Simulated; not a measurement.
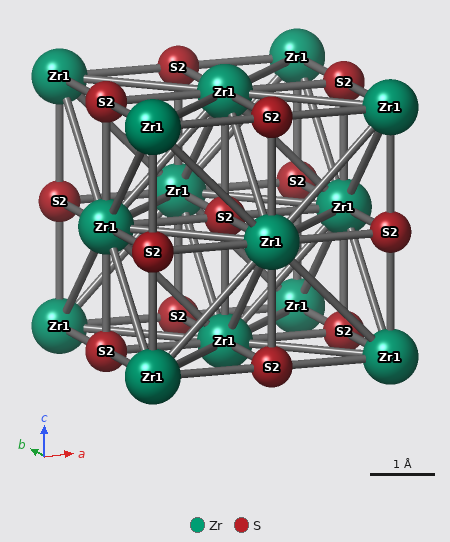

The structure (ball-and-stick view of the cell 4 times as large as that of the calculation, set on its symmetry axes, seen slightly off an axis; atoms are numbered from 1 in the order of the input). An atom can appear more than once, as a periodic image. Near neighbours in the periodic cell (some may lie outside the picture): Zr has 6 S at 2.00 Å and 12 Zr at 2.83 Å; S has 6 Zr at 2.00 Å.

**Two runs on ZrS**

System: ZrS (Fm-3m, 2 atoms in the cell).
Method of run A: DFT, PBE, PAW with the program's default frozen-core files, scalar-relativistic, no spin polarisation.

Its volume is 0.45 times that of the source entry. Text and figures count atoms from 1; the logs count them from 0 in places.

## The input, run A
```yaml
crystal:
  lattice:
    - [0.0, 2.0034214534, 2.0034214534]
    - [2.0034214534, 0.0, 2.0034214534]
    - [2.0034214534, 2.0034214534, 0.0]
  atoms:
    - { symbol: Zr, position: [0.0, 0.0, 0.0] }
    - { symbol: S, position: [0.5, 0.5, 0.5] }
kpoints:
  mp_grid: { grid: [15, 15, 15] }
  band_path:
    path:
      - [0.0, 0.0, 0.0]
      - [0.5, 0.0, 0.5]
      - [0.625, 0.25, 0.625]
      - [0.375, 0.375, 0.75]
      - [0.0, 0.0, 0.0]
      - [0.5, 0.5, 0.5]
      - [0.5, 0.25, 0.75]
      - [0.5, 0.0, 0.5]
    npoints: 8
scf:
  occupations: { method: fermi_dirac, width: 0.08 }
hamiltonian:
  xc: pbe
  pseudopotentials: { kind: paw }
output:
  forces: true
  stress: true
  eigenvalues: true
  populations: true
  dos: { projected: true, de: 0.2, e_range: [-14, 8] }
```

Launched with:
```bash
dft run input.yaml --threads 1 --pin off --max-ram 2048MiB --backend cpu --events-out ev --progress --plain --runs-dir out
```

Hardware: 1 thread of Intel Xeon (Granite Rapids), 32 GiB of memory available, shared host.

## Output, shortened to warnings, some set-up lines, iterations and results (run A)
```
Basis set: ecut = 420 eV, 331 PW (Γ), exchange–correlation on 40×40×40 points (8 copies of the dense FFT grid, shifted against one another)
Symmetry: 48 space group operations
k-points: 120 of 3375
Initial density: superposition of atomic densities (neutral atoms: chi_scale 0, normalization atom), corrected by the library's trained network
[...]
SCF iter   1: F=—  HF=-5071.539421 eV  |F-HF|=—  |Δ(HF+E_count)|=         —  Δρ=9.15e-2  dr2=1.24e0  ethr=1.77e-3  ⟨swp⟩=6.0  Hψ=23228  notcnv=0  defer=79
SCF iter   2: F=—  HF=-5071.185127 eV  |F-HF|=—  |Δ(HF+E_count)|=   3.54e-1  Δρ=4.86e-2  dr2=3.43e-1  ethr=1.77e-3  ⟨swp⟩=2.4  Hψ=3920  notcnv=0  defer=226
SCF iter   3: F=—  HF=-5071.050688 eV  |F-HF|=—  |Δ(HF+E_count)|=   1.34e-1  Δρ=5.01e-3  dr2=3.95e-3  ethr=1.77e-3  ⟨swp⟩=2.4  Hψ=3209  notcnv=0  defer=226
SCF iter   4: F=—  HF=-5071.049018 eV  |F-HF|=—  |Δ(HF+E_count)|=   1.67e-3  Δρ=1.18e-3  dr2=1.05e-4  ethr=2.19e-5  ⟨swp⟩=2.2  Hψ=3492  notcnv=0  defer=223
SCF iter   5: F=—  HF=-5071.048922 eV  |F-HF|=—  |Δ(HF+E_count)|=   9.59e-5  Δρ=1.29e-4  dr2=8.17e-7  ethr=5.86e-7  ⟨swp⟩=2.5  Hψ=2627  notcnv=0  defer=223
SCF iter   6: F=—  HF=-5071.048910 eV  |F-HF|=—  |Δ(HF+E_count)|=   1.17e-5  Δρ=1.22e-5  dr2=5.99e-9  ethr=5.56e-10  ⟨swp⟩=10.6  Hψ=11040  notcnv=0
SCF iter   7: F=-5071.048910 eV  HF=-5071.048910 eV  |F-HF|=1.09e-11  |Δ(HF+E_count)|=   3.77e-9  Δρ=5.52e-7  dr2=2.78e-11  ethr=3.33e-11  ⟨swp⟩=1.8  Hψ=5268  notcnv=0
SCF 1 converged in 7 iterations: F = -5071.048910 eV  dr2 = 2.78e-11
NSCF: frozen V_eff on 57 k-points
SCF converged after 7 iterations
Free energy (F): -5071.048910 eV
Harris-Foulkes:  -5071.048910 eV  (|F-HF|=1.09e-11)
Internal energy: -5071.034804 eV  (E = F + TS)
E sigma→0 (E₀):  -5071.041857 eV
Entropy (-TS):   -0.014106 eV (-7.053 meV/atom)
Fermi energy:    32.823912 eV
--- Per-component energies (eV) ---
  E_band       = 245.641131
  E_kinetic    = 533.675404
  E_local      = -217.921549  (includes V_loc(G=0)·N_el)
  E_nonlocal   = 112.592197
  E_hartree    = 111.583789
  E_xc         = -286.852143
  E_vxc        = -315.853502  (∫ρ·V_xc dr)
  E_paw        = -3559.221227  (= ΣΔE_a)
  E_vpaw       = -90.018953  (= ΣTr[D̂ρ^β])
  E_aug_tail   = 0.000029  (compensation charges beyond the density's cutoff)
  E_ewald      = -1764.891303
  E_smearing   = -0.014106  (= −TS)
  E_closure    = 0.000000  (closes the sum)
  Σ components = -5071.048910   (vs F -5071.048910, Δ=0.00e0)
--- Forces (eV/Å), atoms counted from 1 ---
  atom   1  Zr    -0.00000000     0.00000000    -0.00000000
  atom   2  S      0.00000000    -0.00000000    -0.00000000
  max |Σ_I F_I| component: 3.94e-30 eV/Å
--- Stress (GPa, compression-positive) ---
      563.631092       0.000000      -0.000000
        0.000000     563.631092      -0.000000
       -0.000000       0.000000     563.631092
  P = ⅓ Tr σ = 563.6311 GPa (5636.311 kbar)
--- Löwdin populations: 2 sites ---
  site symbol       q [e]
     0     Zr     12.7995
     1      S      4.9047
  spilling = 0.016431 (of n_electrons = 18.000000)
```

The input of run B differs as follows (lines with − go, lines with + come):
```diff
+  initial_density: { chi_scale: 0.1 }
+  dispersion: d3bj
-  dos: { projected: true, de: 0.2, e_range: [-14, 8] }
+  write_density: true
+  write_potential: true
+  elf: true
+  volumetric_format: npy
```

Predict how the results change.

The total energies belong to different models, so their difference says nothing on which is more stable or more accurate. The pressure goes from 563.63 to 540.34 GPa. The dispersion correction adds attraction between all atoms, which pulls the cell inwards and lowers the pressure. The number of SCF iterations is the same.

## Output, shortened to warnings, some set-up lines, iterations and results (run B)
```
Basis set: ecut = 420 eV, 331 PW (Γ), exchange–correlation on 40×40×40 points (8 copies of the dense FFT grid, shifted against one another)
Symmetry: 48 space group operations
k-points: 120 of 3375
Initial density: superposition of atomic densities (chi_scale 0.1, normalization cell, long waves kept (reshape's long-wave potential 0.00 eV rms))
[...]
SCF iter   1: F=—  HF=-5073.510085 eV  |F-HF|=—  |Δ(HF+E_count)|=         —  Δρ=4.97e-2  dr2=2.38e-1  ethr=3.10e-3  ⟨swp⟩=5.9  Hψ=22282  notcnv=0  defer=66
SCF iter   2: F=—  HF=-5073.386693 eV  |F-HF|=—  |Δ(HF+E_count)|=   1.23e-1  Δρ=2.90e-2  dr2=8.04e-2  ethr=1.32e-3  ⟨swp⟩=1.5  Hψ=3131  notcnv=0  defer=141
SCF iter   3: F=—  HF=-5073.351923 eV  |F-HF|=—  |Δ(HF+E_count)|=   3.48e-2  Δρ=4.17e-3  dr2=2.68e-3  ethr=4.47e-4  ⟨swp⟩=2.8  Hψ=3442  notcnv=0  defer=223
SCF iter   4: F=—  HF=-5073.351061 eV  |F-HF|=—  |Δ(HF+E_count)|=   8.63e-4  Δρ=1.17e-3  dr2=2.02e-4  ethr=1.49e-5  ⟨swp⟩=2.1  Hψ=2601  notcnv=0  defer=223
SCF iter   5: F=—  HF=-5073.350967 eV  |F-HF|=—  |Δ(HF+E_count)|=   9.31e-5  Δρ=3.40e-4  dr2=1.64e-5  ethr=1.12e-6  ⟨swp⟩=2.4  Hψ=2487  notcnv=0  defer=223
SCF iter   6: F=—  HF=-5073.350947 eV  |F-HF|=—  |Δ(HF+E_count)|=   2.03e-5  Δρ=4.78e-5  dr2=2.83e-7  ethr=9.13e-8  ⟨swp⟩=2.0  Hψ=2409  notcnv=0  defer=223
SCF iter   7: F=-5073.350947 eV  HF=-5073.350947 eV  |F-HF|=1.50e-9  |Δ(HF+E_count)|=   1.26e-7  Δρ=4.05e-6  dr2=1.63e-9  ethr=5.56e-10  ⟨swp⟩=12.7  Hψ=13619  notcnv=0
SCF 1 converged in 7 iterations: F = -5073.350947 eV  dr2 = 1.63e-9
NSCF: frozen V_eff on 57 k-points
SCF converged after 7 iterations
Free energy (F): -5073.350947 eV
Harris-Foulkes:  -5073.350947 eV  (|F-HF|=1.50e-9)
Internal energy: -5073.336841 eV  (E = F + TS)
E sigma→0 (E₀):  -5073.343894 eV
Entropy (-TS):   -0.014106 eV (-7.053 meV/atom)
Fermi energy:    32.823915 eV
--- Per-component energies (eV) ---
  E_band       = 245.641040
  E_kinetic    = 533.675350
  E_local      = -217.921728  (includes V_loc(G=0)·N_el)
  E_nonlocal   = 112.592261
  E_hartree    = 111.583961
  E_xc         = -286.852091
  E_vxc        = -315.853444  (∫ρ·V_xc dr)
  E_paw        = -3559.221282  (= ΣΔE_a)
  E_vpaw       = -90.018962  (= ΣTr[D̂ρ^β])
  E_aug_tail   = 0.000029  (compensation charges beyond the density's cutoff)
  E_ewald      = -1764.891303
  E_disp       = -2.302037  (pairwise vdW)
  E_smearing   = -0.014106  (= −TS)
  E_closure    = -0.000000  (closes the sum)
  Σ components = -5073.350947   (vs F -5073.350947, Δ=0.00e0)
--- Forces (eV/Å), atoms counted from 1 ---
  atom   1  Zr    -0.00000000     0.00000000    -0.00000000
  atom   2  S      0.00000000    -0.00000000     0.00000000
  max |Σ_I F_I| component: 2.30e-30 eV/Å
--- Stress (GPa, compression-positive) ---
      540.341739       0.000000       0.000000
        0.000000     540.341739      -0.000000
       -0.000000      -0.000000     540.341739
  P = ⅓ Tr σ = 540.3417 GPa (5403.417 kbar)
--- Löwdin populations: 2 sites ---
  site symbol       q [e]
     0     Zr     12.7995
     1      S      4.9047
  spilling = 0.016431 (of n_electrons = 18.000000)
```

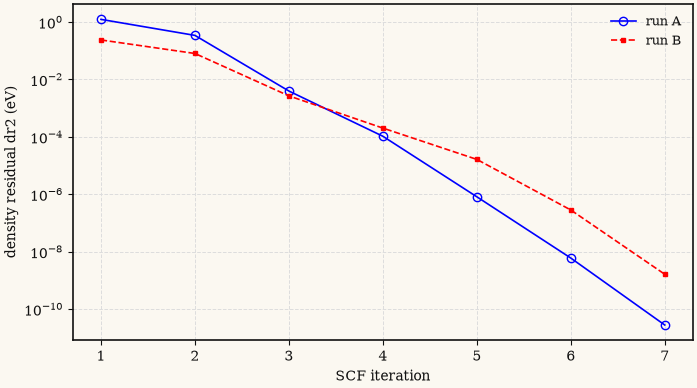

Convergence of the two runs: density residual dr2 against the SCF iteration. Run A takes 7 iterations in all, and run B takes 7.

## The two runs side by side

```csv
quantity,run A,run B
outcome,converged,converged
free energy per atom (eV),−2535.5245,−2536.6755
"energy per atom, smearing taken to zero (eV)",−2535.5209,−2536.6719
pressure (GPa),563.63,540.34
largest force (eV/Å),0.000,0.000
SCF iterations,7,7
irreducible k-points,120,120
plane waves at Γ,331,331
wall time (shared host),2 s,2 s
```

For run A: The cell is under a pressure of 564 GPa at this level, so it is not at its equilibrium volume. For run B: The cell is under a pressure of 540 GPa at this level, so it is not at its equilibrium volume.
